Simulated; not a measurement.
## Thickness series of a Cu/C/Cu junction

How fast does the current through Cu/C/Cu fall with each added layer? Both electrodes are Cu fcc(111); the barrier is C diamond(111) (whole bilayers). In the first transport cell, after relaxation, the nearest pair of electrode and barrier is Cu–C at 2.05 Å, along the normal, at the lower face and Cu–C at 2.05 Å, along the normal, at the upper one. All share a net of side 2.524 Å, which strains the lower electrode by -1.7 % and the barrier by +0.0 %, against typed lattice constants near PBE's. The first steps treat the bulk electrodes alone.

Main program and level: unnamed code; PBE DFT, plane waves, PAW files, in the first sound run; inputs show where later runs differ.

### Step 1. Set-up

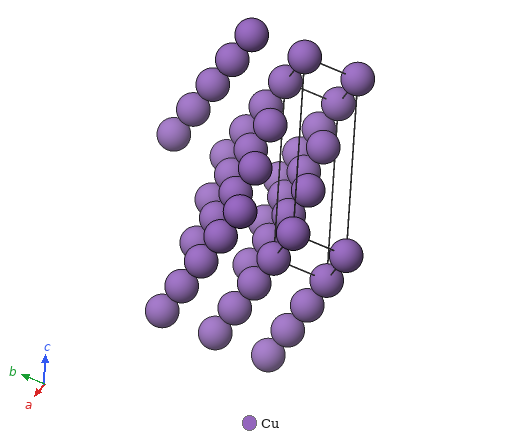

Start, viewed from a free direction; copper purple. 4×2×1 cells are drawn. Some periodic images of atoms are drawn too.

### Step 2. Layer spacing of the electrode

The electrode is held to the junction's net and relaxed along the normal; its spacing is used for the ideal lead layers.

input.yaml

```yaml
crystal:
  lattice:
    - [2.524, 0.0, 0.0]
    - [-1.262, 2.1858481192, 0.0]
    - [0.0, 0.0, 6.360727056]
  atoms:
    - { symbol: Cu, position: [0.0, 0.0, 0.0] }
    - { symbol: Cu, position: [0.3333333333, 0.6666666667, 0.3333333333] }
    - { symbol: Cu, position: [0.6666666667, 0.3333333333, 0.6666666667] }
kpoints:
  mp_grid: { grid: [18, 18, 5] }
scf:
  occupations: { method: fermi_dirac, width: 0.1 }
  max_iter: 150
hamiltonian:
  xc: pbe
relax:
  f_tol: 0.01
  max_steps: 40
  cell: { fix: [a, b, angles] }
```

On the command line:

```sh
$ dft run input.yaml --threads 4 --pin off --max-ram 12288MiB --backend cpu --events-out ev --progress --plain --runs-dir out
```

Numbers of over 12 decimals in the logs are rounded to 6 here.

The log of the run:

```text
Engine: dft, x86_64-unknown-linux-gnu
Pseudopotentials: kind: paw
Pseudopotential: Cu, paw, valence charge 19, recommended cutoff 420 eV (normal), Cu.paw
Functional definition: PBE
  parameter kappa = 0.804
  parameter beta = 0.066725
  exchange = pbe_x(kappa = kappa, mu = beta*pi^2/3)
  correlation = pbe_c(beta = beta)
Crystal: 3 atoms, lattice volume = 35.093 Å³
Basis set: ecut = 420 eV, 699 PW (Γ), exchange–correlation on 36×36×90 points (8 copies of the dense FFT grid, shifted against one another)
Bands: 35, of which v1, the nominal top of the filled ones, is band 29 counted from 1 (28 counted from 0)
Symmetry: 36 space group operations
Space group: R-3m (ITA 166), of the structure as read, at distance tolerance 3.3e-5 Å
k-points: 165 of 1620
Non-local potential: Cu, projectors of the file, l = 0: 3, l = 1: 2, l = 2: 3, l = 3: 1
PAW form: soft (Blöchl's): semilocal exchange-correlation on the pseudo side does not see the compensation charge
PAW one-centre angular grid: Cu, 590 points (default); XC on 64 Gauss nodes
Initial density: superposition of atomic densities (neutral atoms: chi_scale 0, normalization atom), corrected by the library's trained network
Initial wavefunctions: pseudopotential atomic-orbital guess
Functional: x = pbe(κ = 0.804, μ = 0.219515), c = pbe(β = 0.066725)
SCF iter   1: F=—  HF=-19875.518540 eV  |F-HF|=—  |Δ(HF+E_count)|=         —  Δρ=8.55e-4  dr2=8.85e-5  ethr=1.77e-3  ⟨swp⟩=5.1  Hψ=18868  notcnv=0  defer=63
preconditioner: auto → Kerker (q_TF=auto, 2.958 Å⁻¹)  [metal: Δε(μ)=0.004 eV  Ē_g=11.403 eV  σ=0.100 eV  W_gap=0.01  n_scr=10 (ndim 8)  ℏωp=36.0 eV  f_vac=0.000  D(μ)=0.93/eV (n_scr^D=4)]
SCF iter   2: F=—  HF=-19875.518997 eV  |F-HF|=—  |Δ(HF+E_count)|=   4.57e-4  Δρ=4.94e-4  dr2=3.47e-5  ethr=1.55e-7  ⟨swp⟩=3.0  Hψ=14645  notcnv=0  defer=64
SCF iter   3: F=—  HF=-19875.519046 eV  |F-HF|=—  |Δ(HF+E_count)|=   4.96e-5  Δρ=1.37e-4  dr2=2.50e-6  ethr=6.08e-8  ⟨swp⟩=2.0  Hψ=8288  notcnv=0  defer=64
SCF iter   4: F=—  HF=-19875.519046 eV  |F-HF|=—  |Δ(HF+E_count)|=   3.31e-7  Δρ=6.84e-5  dr2=1.15e-6  ethr=4.38e-9  ⟨swp⟩=2.1  Hψ=10270  notcnv=0  defer=64
SCF iter   5: F=—  HF=-19875.519046 eV  |F-HF|=—  |Δ(HF+E_count)|=   3.90e-8  Δρ=3.07e-5  dr2=2.52e-7  ethr=2.01e-9  ⟨swp⟩=1.0  Hψ=5588  notcnv=0  defer=64
SCF iter   6: F=-19875.519046 eV  HF=-19875.519046 eV  |F-HF|=1.87e-8  |Δ(HF+E_count)|=   5.66e-9  Δρ=7.87e-6  dr2=1.90e-8  ethr=1.75e-10  ⟨swp⟩=3.9  Hψ=17455  notcnv=0
SCF 1 converged in 6 iterations: F = -19875.519046 eV  dr2 = 1.90e-8
  greatest PAW one-centre occupation: 1.000 electrons in one spin orbital (limit 2), on the Cu atom at site 2 (counted from 0), in its partial waves of l = 0
relax step   1: F+E_penalty+E_count = -19875.51904598 eV  Δ(F+E_penalty+E_count) = +0.000e0 eV  max|allowed force component| = 2.598e-27 eV/Å  Δτ_max = 0.0000 Å  P = +3.440 GPa  Ω = 35.093 Å³  fix = [a, b, alpha, beta, gamma]  reactions: a +5.198, b +5.198 GPa  (6 SCF iters, dr2 threshold 1.00e-7 eV, accepted)
Crystal: 3 atoms, lattice volume = 35.088 Å³
Initial density: handed on by an earlier stage of this run
Initial wavefunctions: those handed on with the density
iter 1 solved again at ethr=7.36e-10 eV; its pass at ethr=3.10e-3 eV (dr2=4.19e-7 eV) is discarded
SCF iter   1: F=—  HF=-19875.519046 eV  |F-HF|=—  |Δ(HF+E_count)|=         —  Δρ=4.51e-5  dr2=4.22e-7  ethr=7.36e-10  ⟨swp⟩=2.0  Hψ=23887  notcnv=0
preconditioner: auto → Kerker (q_TF=auto, 2.958 Å⁻¹)  [metal: Δε(μ)=0.005 eV  Ē_g=11.401 eV  σ=0.100 eV  W_gap=0.01  n_scr=10 (ndim 8)  ℏωp=36.0 eV  f_vac=0.000  D(μ)=0.93/eV (n_scr^D=4)]
SCF iter   2: F=—  HF=-19875.519051 eV  |F-HF|=—  |Δ(HF+E_count)|=   4.78e-6  Δρ=1.34e-5  dr2=4.41e-8  ethr=7.36e-10  ⟨swp⟩=2.6  Hψ=8288  notcnv=0
SCF iter   3: F=—  HF=-19875.519051 eV  |F-HF|=—  |Δ(HF+E_count)|=   1.85e-8  Δρ=8.25e-6  dr2=1.71e-8  ethr=7.73e-11  ⟨swp⟩=2.6  Hψ=8519  notcnv=0
iter 4 did not close the SCF: its close was put off for the readings that it lacked (scf_convergence_deferred on its scf_iter line)
SCF iter   4: F=-19875.519051 eV  HF=-19875.519051 eV  |F-HF|=6.51e-10  |Δ(HF+E_count)|=   2.42e-9  Δρ=1.62e-6  dr2=4.03e-10  ethr=3.00e-11  ⟨swp⟩=2.2  Hψ=7333  notcnv=0
iter 5 did not close the SCF: its close was put off for the readings that it lacked (scf_convergence_deferred on its scf_iter line)
SCF iter   5: F=-19875.519051 eV  HF=-19875.519051 eV  |F-HF|=3.64e-12  |Δ(HF+E_count)|=  9.90e-10  Δρ=3.73e-7  dr2=3.06e-11  ethr=1.00e-12  ⟨swp⟩=2.2  Hψ=10054  notcnv=0
SCF iter   6: F=-19875.519051 eV  HF=-19875.519051 eV  |F-HF|=7.28e-12  |Δ(HF+E_count)|=  7.28e-12  Δρ=1.01e-7  dr2=2.70e-12  ethr=1.00e-12  ⟨swp⟩=1.1  Hψ=12410  notcnv=0
SCF 2 converged in 6 iterations: F = -19875.519051 eV  dr2 = 2.70e-12
relax step   2: F+E_penalty+E_count = -19875.51905115 eV  Δ(F+E_penalty+E_count) = -5.171e-6 eV  max|allowed force component| = 3.314e-28 eV/Å  Δτ_max = 0.0000 Å  P = +3.458 GPa  Ω = 35.088 Å³  energy of the carried Pulay correction = +3.460e-6 eV  fix = [a, b, alpha, beta, gamma]  reactions: a +5.210, b +5.210 GPa  (6 SCF iters, dr2 threshold 1.46e-8 eV, accepted)
Initial wavefunctions: pseudopotential atomic-orbital guess (no wavefunctions were taken with the density)
iter 1 solved again at ethr=8.54e-10 eV; its pass at ethr=3.10e-3 eV (dr2=4.87e-7 eV) is discarded
SCF iter   1: F=—  HF=-19875.519043 eV  |F-HF|=—  |Δ(HF+E_count)|=         —  Δρ=6.54e-7  dr2=3.08e-11  ethr=8.54e-10  ⟨swp⟩=4.2  Hψ=39634  notcnv=0
preconditioner: auto → Kerker (q_TF=auto, 2.958 Å⁻¹)  [metal: Δε(μ)=0.005 eV  Ē_g=11.402 eV  σ=0.100 eV  W_gap=0.01  n_scr=10 (ndim 8)  ℏωp=36.0 eV  f_vac=0.000  D(μ)=0.93/eV (n_scr^D=4)]
SCF iter   2: F=—  HF=-19875.519047 eV  |F-HF|=—  |Δ(HF+E_count)|=   4.49e-6  Δρ=6.23e-7  dr2=7.73e-11  ethr=1.00e-12  ⟨swp⟩=2.1  Hψ=10567  notcnv=0
iter 3 did not close the SCF: its close was put off for the readings that it lacked (scf_convergence_deferred on its scf_iter line)
SCF iter   3: F=-19875.519047 eV  HF=-19875.519047 eV  |F-HF|=3.64e-12  |Δ(HF+E_count)|=  1.09e-11  Δρ=2.23e-7  dr2=8.01e-12  ethr=1.00e-12  ⟨swp⟩=1.0  Hψ=5775  notcnv=0
iter 4 did not close the SCF: its close was put off for the readings that it lacked (scf_convergence_deferred on its scf_iter line)
SCF iter   4: F=-19875.519047 eV  HF=-19875.519047 eV  |F-HF|=7.28e-12  |Δ(HF+E_count)|=  3.64e-12  Δρ=4.27e-8  dr2=1.92e-13  ethr=1.00e-12  ⟨swp⟩=1.0  Hψ=5775  notcnv=0
iter 5 did not close the SCF: its close was put off for the readings that it lacked (scf_convergence_deferred on its scf_iter line)
SCF iter   5: F=-19875.519047 eV  HF=-19875.519047 eV  |F-HF|=3.64e-12  |Δ(HF+E_count)|=  3.64e-12  Δρ=1.51e-8  dr2=4.03e-14  ethr=1.00e-12  ⟨swp⟩=1.0  Hψ=5775  notcnv=0
iter 6 did not close the SCF: its close was put off for the readings that it lacked (scf_convergence_deferred on its scf_iter line)
SCF iter   6: F=-19875.519047 eV  HF=-19875.519047 eV  |F-HF|=7.28e-12  |Δ(HF+E_count)|=  3.64e-12  Δρ=6.55e-9  dr2=8.24e-15  ethr=1.00e-12  ⟨swp⟩=1.0  Hψ=5775  notcnv=0
SCF iter   7: F=-19875.519047 eV  HF=-19875.519047 eV  |F-HF|=3.64e-12  |Δ(HF+E_count)|=  7.28e-12  Δρ=1.66e-9  dr2=5.47e-16  ethr=1.00e-12  ⟨swp⟩=2.1  Hψ=15443  notcnv=0
SCF 3 converged in 7 iterations: F = -19875.519047 eV  dr2 = 5.47e-16
relax step   3: F+E_penalty+E_count = -19875.51904703 eV  Δ(F+E_penalty+E_count) = +4.116e-6 eV  max|allowed force component| = 2.499e-29 eV/Å  Δτ_max = 0.0000 Å  P = +3.459 GPa  Ω = 35.088 Å³  fix = [a, b, alpha, beta, gamma]  reactions: a +5.210, b +5.210 GPa  stress off target by 4.40e-2 GPa on what of the cell is left free  SCF on the basis re-selected at this cell (its energy is not comparable with the rows above)  (7 SCF iters)
basis re-selected at this cell: Δ(F+E_penalty+E_count) = +4.116e-6 eV, ΔP = +0.000 GPa vs the last step (what re-selecting the basis moved, of the pressure what is left beyond the Pulay correction that the steps carried, after the strain that the cell walked since its last selection, with what the two solves' SCF thresholds leave and, on support functions, any second-order correction that the steps lacked; it is no m [...]
SCF converged after 7 iterations
Free energy (F): -19875.519047 eV
Harris-Foulkes:  -19875.519047 eV  (|F-HF|=3.64e-12)
Internal energy: -19875.488462 eV  (E = F + TS)
E sigma→0 (E₀):  -19875.503754 eV
Entropy (-TS):   -0.030586 eV (-10.195 meV/atom)
Fermi energy:    16.999409 eV
--- Per-component energies (eV) ---
  E_band       = -1067.626155
  E_kinetic    = 900.268147
  E_local      = -12099.210611  (includes V_loc(G=0)·N_el)
  E_nonlocal   = 1168.843766
  E_hartree    = 5331.960751
  E_xc         = -269.060309
  E_vxc        = -347.247115  (∫ρ·V_xc dr)
  E_paw        = -4987.938269  (= ΣΔE_a)
  E_vpaw       = -1354.202658  (= ΣTr[D̂ρ^β])
  E_aug_tail   = 0.000812  (compensation charges beyond the density's cutoff)
  E_ewald      = -9920.352750
  E_smearing   = -0.030586  (= −TS)
  E_closure    = -0.000000  (closes the sum)
  Σ components = -19875.519047   (vs F -19875.519047, Δ=0.00e0)
--- Forces (eV/Å), atoms counted from 1 ---
  atom   1  Cu     0.00000000     0.00000000    -0.00000000
  atom   2  Cu    -0.00000000     0.00000000     0.00000000
  atom   3  Cu    -0.00000000    -0.00000000    -0.00000000
  max |Σ_I F_I| component: 2.60e-29 eV/Å
--- Stress (GPa, compression-positive) ---
        5.209821      -0.000000      -0.000000
        0.000000       5.209821      -0.000000
       -0.000000       0.000000      -0.044002
  P = ⅓ Tr σ = 3.4585 GPa (34.585 kbar)
--- Relaxed structure (2 steps of the walk, 2 accepted, 1 SCFs on fresh bases) ---
  F+E_penalty+E_count = -19875.51904703 eV   max|allowed force component| = 2.499e-29 eV/Å   (the final SCF, on the basis selected at the relaxed cell)
  cell:  # Å, volume = 35.0882 Å³
    - [2.524000, 0, 0]
    - [-1.262000, 2.185848, 0]
    - [0, 0, 6.359914]
  atoms:
    - { symbol: Cu, position: [0, 0, 0] }
    - { symbol: Cu, position: [0.333333, 0.666667, 0.333333] }
    - { symbol: Cu, position: [0.666667, 0.333333, 0.666667] }
```

Run time: 5.2 s. Hardware: 4 threads of Intel Xeon Platinum 8488C (Sapphire Rapids), shared host; peak memory 0.53 GiB; 16 s of CPU time.

Little changed from the start: no atom moved by 0.005 Å and no cell edge by 0.1 %.

This step gave:

```
free energy  : -19875.5190 eV
Fermi energy : 17.00 eV
pressure     : 3.459 GPa
```

(Continued in part 2 of 6.)

[Logs are printed without paths, hosts, clocks, repeated set-up lines and the standing remarks that a program may print on its own settings, such as how far it seeks lower states.]

[Hosts, paths, dates, database ids (printed as entryN), source tags and the programs' standing remarks are cut or masked in the printed files.]
